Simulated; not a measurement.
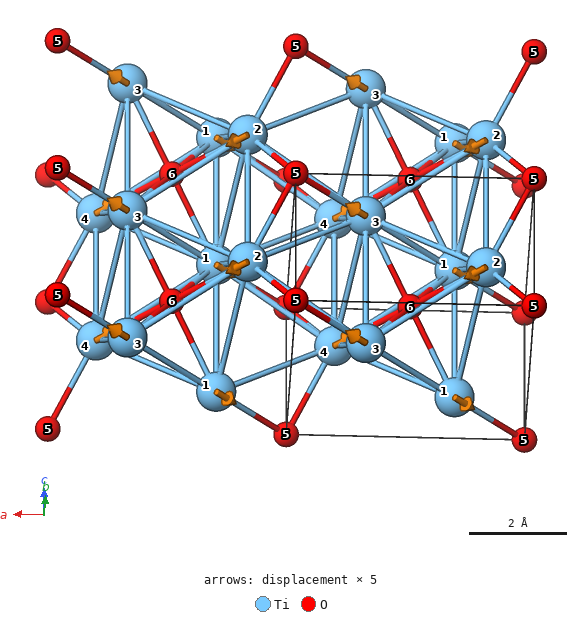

This is a relaxation of a crystal of Ti2O (built on the rutile_136 type) (coarse preliminary run). The starting structure is drawn; orange arrows show the displacements (the part carried along by the change of the cell is left out), 5 times their true length.

A ball-and-stick model of the cell of the calculation, repeated 2 × 1 × 2 with one cell outlined, seen from a free direction.

Case: anti-rutile type (P4_2/mnm, No. 136).

All numbers below come from DFT PBE, scalar-relativistic, plane waves, PAW. Set-up: plane-wave cutoff 420 eV; k-point mesh 4 × 4 × 6; occupations gaussian; smearing width 0.1 eV; no spin polarisation; cell and atoms relaxed; force threshold 0.04 eV/Å; at most 70 steps.

Question: Atoms of which element are displaced furthest, and by how much?

Answer: Titanium: up to 0.13 Å, against 0.00 Å for oxygen.

Question: Describe the change and its energy.

Answer: The largest moves relative to the cell, 0.13 Å, are those of Ti1, Ti2, Ti3 and Ti4. Ti3 goes along [1 1 0]. O stays in place. Cell: a = b 4.927 → 4.984 Å (+1.1 %), c 3.174 → 2.999 Å (−5.5 %). Volume −3.3 %. Near-neighbour distances that change, for instance: Ti1–Ti3 2.704 → 2.990 Å, Ti1–Ti1 3.174 → 2.999 Å, Ti1–O5 2.132 → 2.029 Å, Ti1–Ti2 2.982 → 2.933 Å. Bond angles that change, for instance: Ti1–O6–Ti3 80.9° → 89.8°, Ti1–O6–Ti1 99.1° → 90.2°. The space group stays P4_2/mnm (No. 136). After 4 accepted moves (5 points after the start) the energy has fallen by 0.467 eV per cell of the calculation. Largest force component: 0.86 eV/Å at the start, 0.0045 eV/Å at the end. The pressure goes from −4.34 to −0.01 GPa. The SCF was repeated once at an unchanged geometry on a basis and grid sized afresh for the cell, which shifted the energy by 2.5 meV per cell of the calculation at most.

The PBE cell relaxation behind this (6 atoms in its input) took 29 s (wall time) on one thread of Arm Neoverse V2, with a peak memory of 0.36 GiB. Launch command: `dft run input.yaml --threads 1 --pin off --max-ram 2560MiB --backend cpu --events-out ev --progress --plain --runs-dir out`. The host was shared, and the program was a development build.
